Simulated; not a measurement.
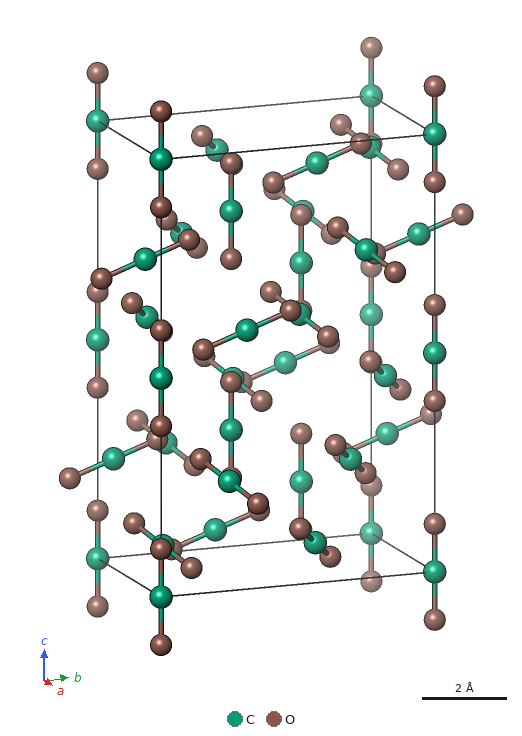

The crystal in a ball-and-stick representation, seen slightly off an axis. One conventional unit cell is outlined, and atoms on its boundary appear in each equivalent place. Finite groups of bonded atoms are drawn whole.

The composition is CO2.

### Give the coordination environment of O.

One C at about 1.2 Å.

### What is the coordination of C?

Two O in a linear arrangement at about 1.2 Å.

### Describe the connectivity.

The bonds build separate CO2 groups.

The structure was taken from a measured structure from the Crystallography Open Database. Earlier steps of the study may have refined or changed the cell and positions. A calculation with the program used it as input.

At this level of theory the cell isn't at rest (compressed, at 11 GPa and force components up to 0.8 eV/Å), so its distances can differ from those at equilibrium, the more so the softer the solid.

The run behind this (24 atoms in its input) took 45 s (wall time) on one thread of Arm Neoverse V2. The host was shared with other jobs. The program was a development build.
